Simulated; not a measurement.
# Geometry relaxation, with input and output: GaAs

The run: geometry relaxation of GaAs (slab, 2 atoms in the cell). Method and program: DFT PBE, scalar-relativistic, plane waves, PAW, no spin polarisation.

Figures and captions count atoms from 1; the log counts them from 0 in places.

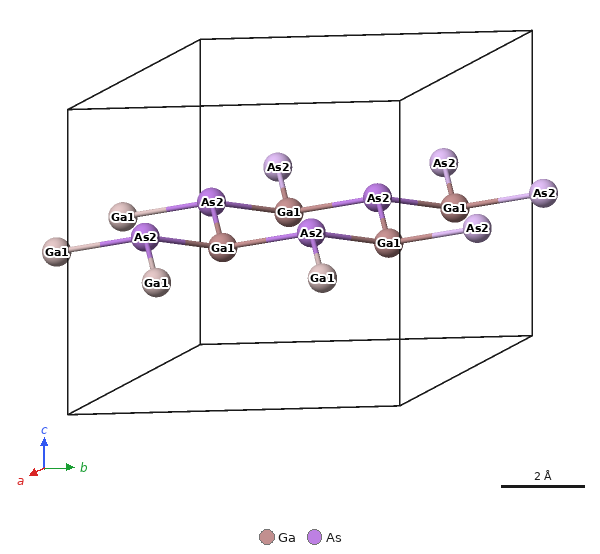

*The input geometry (ball-and-stick view of the 2 × 2 repeat of the cell, with the vacuum cut short, seen slightly off an axis; neighbours outside the cell are drawn fainter; atoms are numbered from 1 in the order of the input). An atom can appear more than once, as a periodic image.*

Near neighbours in the periodic cell (some may lie outside the picture): Ga has 3 As at 2.41 Å; As has 3 Ga at 2.41 Å.

Summary:

| quantity | value |
| --- | --- |
| outcome | converged |
| electrons treated | 28 |
| free energy | −8639.0529 eV |
| Fermi energy | −4.628 eV |
| gap on the k-point mesh | 1.11 eV |
| final volume | 351.16 Å³ |
| largest force (length of the vector) at the end | 0.001 eV/Å |
| hardware | 4 threads of Intel Xeon @ 2.50GHz (Skylake/Cascade Lake), 189 GiB of memory available, shared host |
| wall time | 26 s (CPU time 94 s) |
| peak memory | 0.69 GiB |

Notes:

Warnings of the run: the exchange-correlation potential is rough where the density is thin.

Input:
```yaml
crystal:
  lattice:
    - [4.0423985611, -3.049e-07, 0.0]
    - [-2.0211990165, 3.5008199986, 0.0]
    - [0.0, 0.0, 24.79677592]
  atoms:
    - { symbol: Ga, position: [0.3333333333, 0.6666666667, 0.3612584319] }
    - { symbol: As, position: [0.6666666667, 0.3333333333, 0.3847412908] }
  periodic: [true, true, false]
basis:
  ecutwfc: 420
kpoints:
  mp_grid: { grid: [12, 12, 1] }
hamiltonian:
  xc: pbe
scf:
  occupations: { method: gaussian, width: 0.02 }
output:
  forces: true
  stress: true
  eigenvalues: true
  write_density: true
  write_potential: true
  elf: true
  volumetric_format: npy
relax:
  adjacent_minimum: "off"
  f_tol: 0.005
  max_steps: 80
  cell: { stress_2d_tol: 0.02 }
```

Launch command:
```bash
dft run input.yaml --threads 4 --pin off --max-ram 11264MiB --backend cpu --events-out ev --progress --plain --runs-dir out
```

Log:
```
Engine: dft, x86_64-unknown-linux-gnu
Pseudopotentials: kind: paw
Pseudopotential: Ga, paw, valence charge 13, recommended cutoff 420 eV (normal), Ga.paw
Pseudopotential: As, paw, valence charge 15, recommended cutoff 420 eV (normal), As.paw
Functional definition: PBE
  parameter kappa = 0.804
  parameter beta = 0.06672455060314922
  exchange = pbe_x(kappa = kappa, mu = beta*pi^2/3)
  correlation = pbe_c(beta = beta)
Crystal: 2 atoms, lattice volume = 350.917 Å³
Basis set: ecut = 420 eV, 6839 PW (Γ), exchange–correlation on 60×60×360 points (8 copies of the dense FFT grid, shifted against one another)
Bands: 18, of which v1, the nominal top of the filled ones, is band 14 counted from 1 (13 counted from 0)
Symmetry: 6 space group operations
Space group: P3m1 (ITA 156), of the structure as read, at distance tolerance 7.1e-5 Å
k-points: 19 of 144 (time reversal used)
Non-local potential: Ga, projectors of the file, l = 0: 2, l = 1: 2, l = 2: 3, l = 3: 1
Non-local potential: As, projectors of the file, l = 0: 2, l = 1: 2, l = 2: 3, l = 3: 1
PAW form: soft (Blöchl's): semilocal exchange-correlation on the pseudo side does not see the compensation charge
PAW one-centre angular grid: Ga, 590 points (default); XC on 64 Gauss nodes
PAW one-centre angular grid: As, 590 points (default); XC on 64 Gauss nodes
Initial density: superposition of atomic densities (neutral atoms: chi_scale 0, normalization atom), corrected by the library's trained network
Initial wavefunctions: pseudopotential atomic-orbital guess
Functional: x = pbe(κ = 0.804, μ = 0.2195149727645171), c = pbe(β = 0.06672455060314922)
SCF iter   1: F=—  HF=-8639.053304 eV  |F-HF|=—  |Δ(HF+E_count)|=         —  Δρ=1.31e-3  dr2=8.29e-3  ethr=1.77e-3  ⟨swp⟩=9.5  Hψ=2168  notcnv=0
preconditioner: auto → none  [insulator: Δε(μ)=1.113 eV  Ē_g=14.308 eV  σ=0.020 eV  W_gap=1.00  n_scr=14 (ndim 8)  ℏωp=8.4 eV  f_vac=0.807  D(μ)=0.00/eV (n_scr^D=0)  ε∞_Penn≈1.3]
SCF iter   2: F=—  HF=-8639.051687 eV  |F-HF|=—  |Δ(HF+E_count)|=   1.62e-3  Δρ=5.46e-4  dr2=1.58e-3  ethr=2.96e-5  ⟨swp⟩=4.3  Hψ=902  notcnv=0
SCF iter   3: F=—  HF=-8639.053401 eV  |F-HF|=—  |Δ(HF+E_count)|=   1.71e-3  Δρ=3.98e-4  dr2=3.89e-3  ethr=5.65e-6  ⟨swp⟩=3.9  Hψ=676  notcnv=0  recentre
SCF iter   4: F=—  HF=-8639.052736 eV  |F-HF|=—  |Δ(HF+E_count)|=   6.65e-4  Δρ=1.33e-4  dr2=7.94e-5  ethr=5.65e-6  ⟨swp⟩=4.1  Hψ=703  notcnv=0
SCF iter   5: F=—  HF=-8639.052845 eV  |F-HF|=—  |Δ(HF+E_count)|=   1.08e-4  Δρ=5.52e-5  dr2=1.01e-5  ethr=2.84e-7  ⟨swp⟩=3.3  Hψ=727  notcnv=0
SCF iter   6: F=—  HF=-8639.052891 eV  |F-HF|=—  |Δ(HF+E_count)|=   4.61e-5  Δρ=9.12e-6  dr2=3.24e-7  ethr=3.61e-8  ⟨swp⟩=3.8  Hψ=690  notcnv=0
iter 7 did not close the SCF: its close was put off until two iterations running show no level that it waits for move by more than its bar (scf_convergence_deferred on its scf_iter line)
SCF iter   7: F=-8639.052891 eV  HF=-8639.052891 eV  |F-HF|=9.20e-8  |Δ(HF+E_count)|=   6.78e-8  Δρ=3.22e-6  dr2=2.99e-8  ethr=3.57e-10  ⟨swp⟩=17.9  Hψ=3230  notcnv=0
SCF iter   8: F=-8639.052891 eV  HF=-8639.052891 eV  |F-HF|=4.82e-8  |Δ(HF+E_count)|=   5.54e-8  Δρ=9.92e-7  dr2=2.85e-9  ethr=1.07e-10  ⟨swp⟩=9.3  Hψ=2552  notcnv=0
SCF 1 converged in 8 iterations: F = -8639.052891 eV  dr2 = 2.85e-9
  greatest PAW one-centre occupation: 0.999 electrons in one spin orbital (limit 2), on the As atom at site 1 (counted from 0), in its partial waves of l = 2
relax step   1: F+E_penalty+E_count = -8639.05289104 eV  Δ(F+E_penalty+E_count) = +0.000e0 eV  max|allowed force component| = 8.333e-3 eV/Å  Δτ_max = 0.0000 Å  P = +0.022 N/m  Ω = 350.917 Å³  fix = [c, alpha, beta]  reactions: c +0.000 N/m  (8 SCF iters, dr2 threshold 1.00e-7 eV, accepted)
Crystal: 2 atoms, lattice volume = 351.160 Å³
Initial density: handed on by an earlier stage of this run
Initial wavefunctions: those handed on with the density
iter 1 solved again at ethr=2.69e-8 eV; its pass at ethr=3.10e-3 eV (dr2=7.52e-6 eV) is discarded
SCF iter   1: F=—  HF=-8639.052908 eV  |F-HF|=—  |Δ(HF+E_count)|=         —  Δρ=4.32e-5  dr2=7.66e-6  ethr=2.69e-8  ⟨swp⟩=2.9  Hψ=2296  notcnv=0
preconditioner: auto → none  [insulator: Δε(μ)=1.115 eV  Ē_g=14.384 eV  σ=0.020 eV  W_gap=1.00  n_scr=14 (ndim 8)  ℏωp=8.4 eV  f_vac=0.807  D(μ)=0.00/eV (n_scr^D=0)  ε∞_Penn≈1.3]
SCF iter   2: F=—  HF=-8639.052906 eV  |F-HF|=—  |Δ(HF+E_count)|=   1.95e-6  Δρ=2.14e-5  dr2=2.62e-6  ethr=2.69e-8  ⟨swp⟩=2.2  Hψ=423  notcnv=0
SCF iter   3: F=—  HF=-8639.052910 eV  |F-HF|=—  |Δ(HF+E_count)|=   4.28e-6  Δρ=1.36e-5  dr2=3.64e-6  ethr=9.35e-9  ⟨swp⟩=2.9  Hψ=552  notcnv=0
SCF iter   4: F=—  HF=-8639.052910 eV  |F-HF|=—  |Δ(HF+E_count)|=   6.62e-7  Δρ=4.19e-6  dr2=1.97e-8  ethr=9.35e-9  ⟨swp⟩=2.2  Hψ=386  notcnv=0
SCF iter   5: F=-8639.052910 eV  HF=-8639.052910 eV  |F-HF|=2.91e-10  |Δ(HF+E_count)|=   1.33e-8  Δρ=1.16e-6  dr2=3.20e-9  ethr=1.55e-11  ⟨swp⟩=14.5  Hψ=2779  notcnv=0
SCF 2 converged in 5 iterations: F = -8639.052910 eV  dr2 = 3.20e-9
relax step   2: F+E_penalty+E_count = -8639.05290965 eV  Δ(F+E_penalty+E_count) = -1.861e-5 eV  max|allowed force component| = 1.474e-3 eV/Å  Δτ_max = 0.0016 Å  P = +0.007 N/m  Ω = 351.160 Å³  energy of the carried Pulay correction = -6.268e-6 eV  fix = [c, alpha, beta]  reactions: c +0.000 N/m  (5 SCF iters, dr2 threshold 4.34e-9 eV, accepted)
Initial wavefunctions: pseudopotential atomic-orbital guess (no wavefunctions were taken with the density)
iter 1 solved again at ethr=3.01e-7 eV; its pass at ethr=3.10e-3 eV (dr2=8.43e-5 eV) is discarded
SCF iter   1: F=—  HF=-8639.051934 eV  |F-HF|=—  |Δ(HF+E_count)|=         —  Δρ=3.61e-5  dr2=9.94e-8  ethr=3.01e-7  ⟨swp⟩=5.2  Hψ=3445  notcnv=0
preconditioner: auto → none  [insulator: Δε(μ)=1.114 eV  Ē_g=14.368 eV  σ=0.020 eV  W_gap=1.00  n_scr=14 (ndim 8)  ℏωp=8.4 eV  f_vac=0.807  D(μ)=0.00/eV (n_scr^D=0)  ε∞_Penn≈1.3]
SCF iter   2: F=—  HF=-8639.052553 eV  |F-HF|=—  |Δ(HF+E_count)|=   6.18e-4  Δρ=1.81e-5  dr2=3.83e-8  ethr=3.55e-10  ⟨swp⟩=4.4  Hψ=963  notcnv=0
SCF iter   3: F=—  HF=-8639.052849 eV  |F-HF|=—  |Δ(HF+E_count)|=   2.96e-4  Δρ=5.77e-6  dr2=8.37e-8  ethr=1.37e-10  ⟨swp⟩=4.1  Hψ=764  notcnv=0
SCF iter   4: F=—  HF=-8639.052916 eV  |F-HF|=—  |Δ(HF+E_count)|=   6.77e-5  Δρ=4.09e-7  dr2=1.02e-9  ethr=1.37e-10  ⟨swp⟩=3.2  Hψ=539  notcnv=0
SCF iter   5: F=—  HF=-8639.052917 eV  |F-HF|=—  |Δ(HF+E_count)|=   8.99e-7  Δρ=1.51e-7  dr2=1.78e-10  ethr=3.65e-12  ⟨swp⟩=3.9  Hψ=757  notcnv=0
SCF iter   6: F=—  HF=-8639.052917 eV  |F-HF|=—  |Δ(HF+E_count)|=   2.36e-7  Δρ=6.44e-8  dr2=1.86e-11  ethr=1.00e-12  ⟨swp⟩=3.2  Hψ=587  notcnv=0
SCF iter   7: F=-8639.052918 eV  HF=-8639.052918 eV  |F-HF|=3.53e-9  |Δ(HF+E_count)|=   3.39e-8  Δρ=1.60e-8  dr2=1.68e-12  ethr=1.00e-12  ⟨swp⟩=9.1  Hψ=2238  notcnv=0
SCF 3 converged in 7 iterations: F = -8639.052918 eV  dr2 = 1.68e-12
relax step   3: F+E_penalty+E_count = -8639.05291752 eV  Δ(F+E_penalty+E_count) = -7.864e-6 eV  max|allowed force component| = 1.497e-3 eV/Å  Δτ_max = 0.0000 Å  P = +0.007 N/m  Ω = 351.160 Å³  fix = [c, alpha, beta]  reactions: c +0.000 N/m  stress off target by 6.89e-3 N/m on what of the cell is left free  SCF on the basis re-selected at this cell (its energy is not comparable with the rows above)  (7 SCF iters)
```

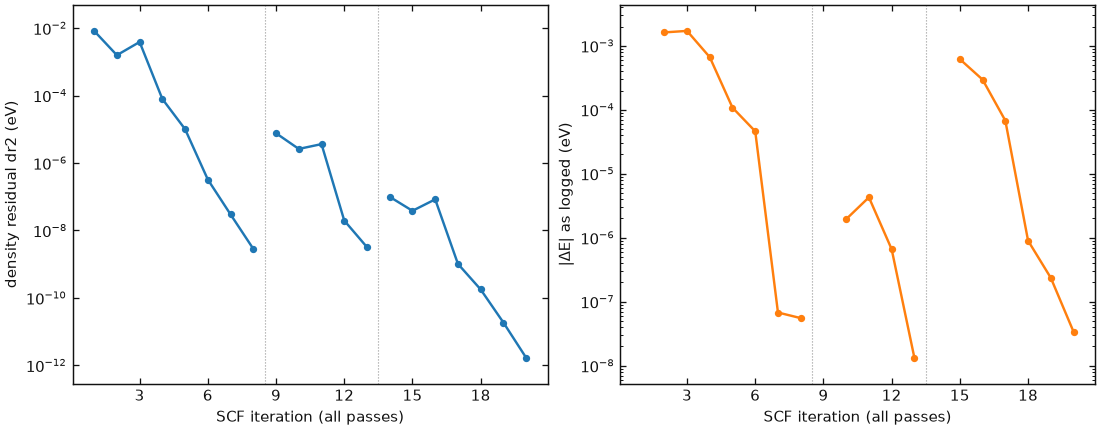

*Convergence of the self-consistent field: density residual dr2 and size of the energy change against the SCF iteration. The dotted lines part the SCF passes of the relaxation: geometry steps, rejected trials and re-solves on a re-selected basis.*

The passes take 8, 5 and 7 iterations.

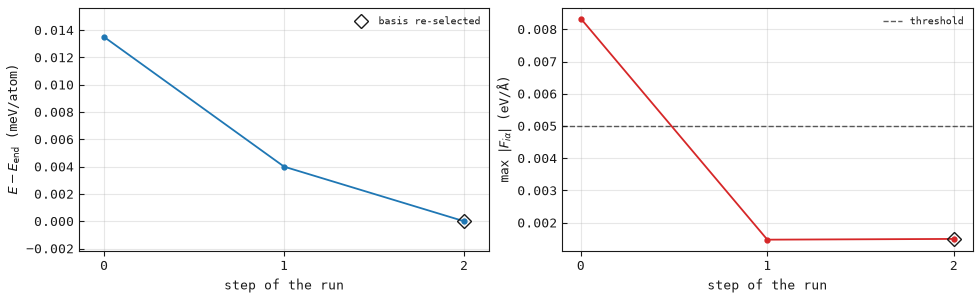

*Progress of the relaxation, step by step (the first geometry is step 0 here and step 1 in the log).*

After 1 geometry step the energy has fallen by next to nothing (0.0 meV per atom). The largest force component goes from 0.0083 to 0.0015 eV/Å. No atom moves by more than 0.005 Å relative to the cell. A last SCF at the same geometry on a re-selected plane-wave basis shifts the energy by next to nothing (0.0 meV per atom).

```
basis re-selected at this cell: Δ(F+E_penalty+E_count) = -7.864e-6 eV, ΔP = +0.000 N/m vs the last step (what re-selecting the basis moved, of the pressure what is left beyond the Pulay correction that the steps carried, after the strain that the cell walked since its last selection, with what the two solves' SCF thresholds leave and, on support functions, any second-order correction that the steps lacked; it is no measure of the basis error at this ecutwfc). This SCF's stress stands 6.89e-3 N/m from its target on what of the cell is left free (relax.cell.stress_2d_tol is 2.00e-2 N/m) and its largest allowed force component is 1.50e-3 eV/Å (relax.f_tol is 5.00e-3 eV/Å): within both
WARN: The input density's exchange-correlation potential varies sharply where the density is thin. Do not read a vacuum level from v_tot or v_xc, or from such a field of the output density. On a cell that repeats whose density bears no net charge and no dipole along the vacuum's axis use v_es (v_loc + v_h of the components); under efield.dipole_correction with no amplitude use v_es + v_field, which holds any external_charges[].barrier, or the levels of the report's work_function block, which leave it out; under a non-zero efield.amplitude the vacuum is tilted and has no level; on a cell that repeats and bears such a dipole with no correction it is tilted too, and efield.dipole_correction with no amplitude gives each side of its ramp a level where efield: is served; in a cell that repeats whose density bears a net charge (total_charge, or a fill off its count) it is curved and has none; of a slab under crystal.periodic whose density bears no net charge use v_es, which has a level on each side, short of where the two are joined; of another it falls or rises all the way out and has none; of a slab beside external_charges read slab_vacuum_level instead, which it has where they leave it neutral. The grid or the basis barely resolves most such structure, and the values can differ between equally converged runs; as a rule a tighter scf.convergence.dr2_threshold does not remove it. Where the density itself ripples (under the LDA too) a higher basis.ecutwfc lessens it. The files hold the spikes' plane waves up to the density's cutoff. Files: v_tot and the like, and their columns of v_z.tsv (output.write_potential); v_xc and the like, and their columns of v_comp_z.tsv (output.write_potential_components); where files of the output density stand in their place, no point of their own thin density is over the threshold below, and this is of outcome.potential() and, of a run that writes arrays (npy), the arrays of these names. Measured: with its Gaussian average of σ = 0.25 Å subtracted twice, the exchange-correlation potential is over 0.1 eV at 1 of the grid points where the equally averaged density (valence and model cores) is under 1e-3 e/Å³, and 0.103 eV at the most among them, at an averaged density of 8.0e-9 e/Å³. See output.write_potential in the manual, Limitations
SCF converged after 7 iterations
Free energy (F): -8639.052918 eV
Harris-Foulkes:  -8639.052918 eV  (|F-HF|=3.53e-9)
Internal energy: -8639.052918 eV  (E = F + TS)
E sigma→0 (E₀):  -8639.052918 eV
Fermi energy:    -4.628024 eV
--- Per-component energies (eV) ---
  E_band       = -668.417506
  E_kinetic    = 216.809814
  E_local      = -31630.654751  (includes V_loc(G=0)·N_el)
  E_nonlocal   = -246.960790
  E_hartree    = 15652.314911
  E_xc         = -147.107797
  E_vxc        = -135.415942  (∫ρ·V_xc dr)
  E_paw        = -3822.623303  (= ΣΔE_a)
  E_vpaw       = -176.825530  (= ΣTr[D̂ρ^β])
  E_aug_tail   = -0.000120  (compensation charges beyond the density's cutoff)
  E_ewald      = 11339.169119
  E_smearing   = -0.000000  (= −TS)
  E_closure    = 0.000000  (closes the sum)
  Σ components = -8639.052918   (vs F -8639.052918, Δ=0.00e0)
--- Forces (eV/Å), atoms counted from 1 ---
  atom   1  Ga    -0.00000000     0.00000000     0.00149648
  atom   2  As     0.00000000    -0.00000000    -0.00149679
  max |Σ_I F_I| component: 3.10e-7 eV/Å
--- 2D stress c σ (N/m, compression-positive) ---
        0.006893       0.000000      -0.000000
       -0.000000       0.006893       0.000000
       -0.000000       0.000000       0.000000
  P = ½ c Tr σ = 0.0069 N/m
--- Band table (eV; the first three rows and the last of 19) ---
  k-point 0: bands = ["-39.7060", "-39.7060", "-39.6664", "-39.6664", "-39.6615", "-19.6410", "-19.5422", "-19.5422", "-19.4830", "-19.4830", "-16.2811", "-7.6598", "-5.3145", "-5.3145", "-4.0713", "-1.7755 (-1.7755°)", "-0.2256", "-0.1688"]
  k-point 1: bands = ["-39.7060", "-39.7059", "-39.6664", "-39.6664", "-39.6615", "-19.6388", "-19.5443", "-19.5417", "-19.4841", "-19.4812", "-16.2167", "-7.6998", "-6.0491", "-5.4478", "-3.3514", "-1.6970 (-1.6970°)", "-0.3038", "-0.1380"]
  k-point 2: bands = ["-39.7061", "-39.7057", "-39.6665", "-39.6664", "-39.6614", "-19.6332", "-19.5497", "-19.5405", "-19.4868", "-19.4761", "-16.0280", "-8.1235", "-6.6737", "-5.7668", "-2.6886", "-1.5741 (-1.5741°)", "-0.2288", "0.1167"]
  k-point 18: bands = ["-39.7056", "-39.7055", "-39.6667", "-39.6666", "-39.6607", "-19.6072", "-19.5696", "-19.5418", "-19.4953", "-19.4555", "-14.6196", "-11.1017", "-8.3158", "-5.1850", "-3.3628", "0.2673", "1.2868", "1.9662"]
  ° read free of the cell's end (the report's vacuum.weakly_bound_levels)
--- Relaxed structure (2 steps of the walk, 2 accepted, 1 SCFs on fresh bases) ---
  F+E_penalty+E_count = -8639.05291752 eV   max|allowed force component| = 1.497e-3 eV/Å   (the final SCF, on the basis selected at the relaxed cell)
  cell:  # Å, volume = 351.1597 Å³
    - [4.043797832927871, -3.050048791603886e-7, 3.0326866181440157e-130]
    - [-2.0218986523219615, 3.5020318035864366, -5.401353193735828e-130]
    - [1.8603025154163207e-129, -2.7518046829885947e-129, 24.79677592]
  atoms:
    - { symbol: Ga, position: [0.3333333333333332, 0.6666666666666665, 0.3613245052567015] }
    - { symbol: As, position: [0.6666666666666665, 0.33333333333333337, 0.3846752174432986] }
```

Trajectory as extended XYZ (Å, eV, eV/Å), 3 frames, from step=1 to step=3:
```
2
Lattice="4.0424 0.0000 0.0000 -2.0212 3.5008 0.0000 0.0000 0.0000 24.7968" Properties=species:S:1:pos:R:3:forces:R:3 step=1 energy=-8639.05289
Ga    0.0000    2.3339    8.9580    0.0000   0.0000   0.0083
As    2.0212    1.1669    9.5403    0.0000   0.0000  -0.0083
2
Lattice="4.0438 0.0000 0.0000 -2.0219 3.5020 0.0000 0.0000 0.0000 24.7968" Properties=species:S:1:pos:R:3:forces:R:3 step=2 energy=-8639.05291
Ga    0.0000    2.3347    8.9597    0.0000   0.0000   0.0015
As    2.0219    1.1673    9.5387    0.0000   0.0000  -0.0015
2
Lattice="4.0438 0.0000 0.0000 -2.0219 3.5020 0.0000 0.0000 0.0000 24.7968" Properties=species:S:1:pos:R:3:forces:R:3 step=3 energy=-8639.05292
Ga    0.0000    2.3347    8.9597    0.0000   0.0000   0.0015
As    2.0219    1.1673    9.5387    0.0000   0.0000  -0.0015
```

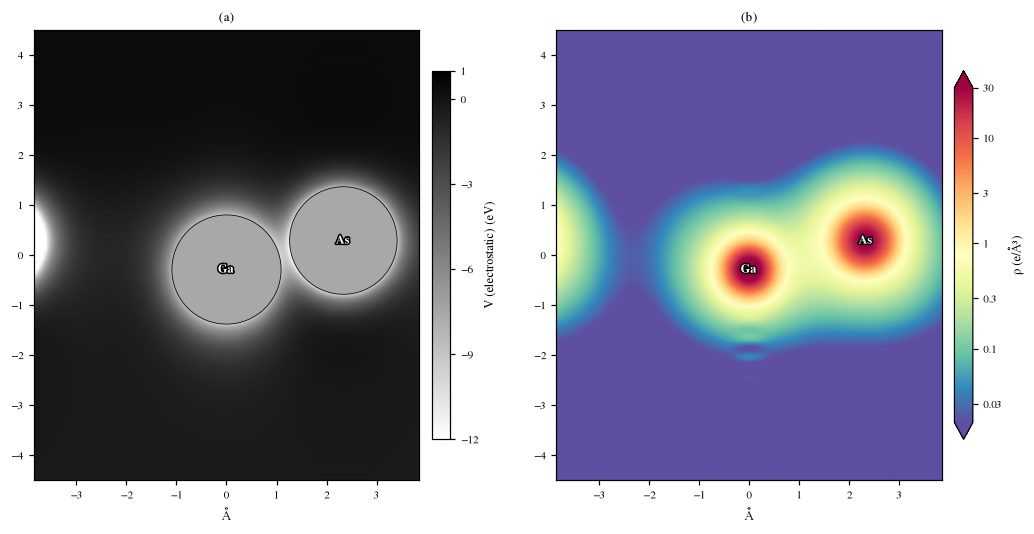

*(a) electrostatic potential energy of an electron; (b) valence electron density on the (110) plane of the calculation cell, a cut from vacuum to vacuum. Grey discs, where drawn, cover atomic cores.*

The section cuts through Ga and As sites. Ga–As (2.41 Å): ρ is about 0.52 e/Å³ halfway. The density dies away to nearly zero in the vacuum. The fields are those of the smooth PAW valence density.

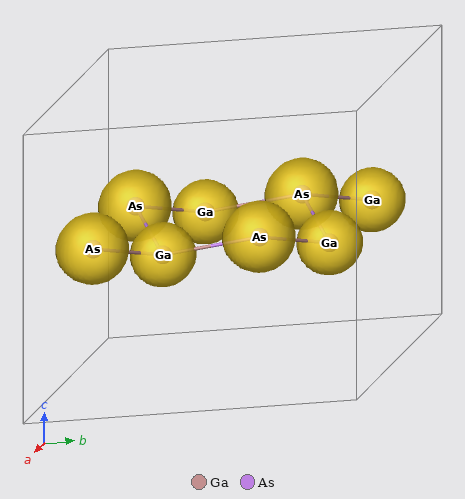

*Isosurface of the valence electron density at 0.8 e/Å³ (yellow), seen slightly off an axis. Sticks mark near contacts.*

At this value the density breaks into separate islands; it holds about 70 % of the electrons treated as valence (semicore included). It is pinched off along the Ga–As (2.41 Å) contacts. On the grid the lowest density along these lines, outside the cores, is 0.51 e/Å³ (Ga–As, 2.41 Å).
